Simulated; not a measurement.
Input file:

```
crystal:
  lattice:
    - [0.0, 3.8259536888, 3.8259536888]
    - [3.8259536888, 0.0, 3.8259536888]
    - [3.8259536888, 3.8259536888, 0.0]
  atoms:
    - { symbol: Zr, position: [0.25, 0.25, 0.25] }
    - { symbol: Zr, position: [0.0, 0.0, 0.0] }
    - { symbol: W, position: [0.625, 0.625, 0.125] }
    - { symbol: W, position: [0.625, 0.125, 0.625] }
    - { symbol: W, position: [0.125, 0.625, 0.625] }
    - { symbol: W, position: [0.625, 0.625, 0.625] }
basis:
  ecutwfc: 420
kpoints:
  mp_grid: { grid: [8, 8, 8] }
hamiltonian:
  xc: pbe
scf:
  occupations: { method: gaussian, width: 0.1 }
output:
  forces: true
  stress: true
  eigenvalues: true
  write_density: true
  write_potential: true
  elf: true
  volumetric_format: npy
relax:
  adjacent_minimum: "off"
  f_tol: 0.01
  max_steps: 80
  cell: { stress_tol: 0.05 }
```

Launched as:

```sh
dft run input.yaml --threads 1 --pin off --max-ram 2560MiB --backend cpu --events-out ev --progress --plain --runs-dir out
```

Below, planes, directions and counts refer to the conventional cell (a = 7.65 Å, b = 7.65 Å, c = 7.65 Å, α = 90.00°, β = 90.00°, γ = 90.00°).

Space group Fd-3m; a structure generated by program, which may or may not match a known phase.

Method: DFT PBE, scalar-relativistic, plane waves, PAW.

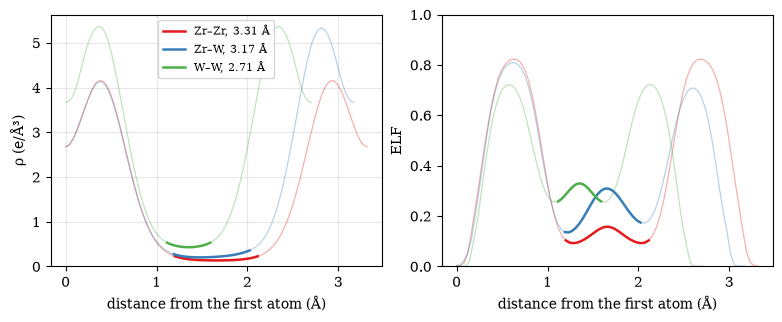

ZrW2. Valence electron density and electron localisation function along straight lines between neighbouring atoms. Thin, pale parts lie inside the atomic spheres.

Core electrons are frozen (PAW), and the valence fields are smoothed inside the atomic spheres.

Q: Compare the contacts.

A: Zr–Zr (3.31 Å): ρ is about 0.14 e/Å³ halfway; the ELF is about 0.15 at the midpoint; no shared electron pair shows on this line.
Zr–W (3.17 Å): ρ at the midpoint is about 0.21 e/Å³; the ELF is about 0.30 at the midpoint.
W–W (2.71 Å): ρ is about 0.43 e/Å³ halfway; the ELF is about 0.35 at the midpoint.

Timing: the PBE cell relaxation behind this (6 atoms in its input) needed 79 s on one thread of Arm Neoverse N1, with a peak memory of 0.46 GiB. The host was shared with other jobs. The program was a development build.
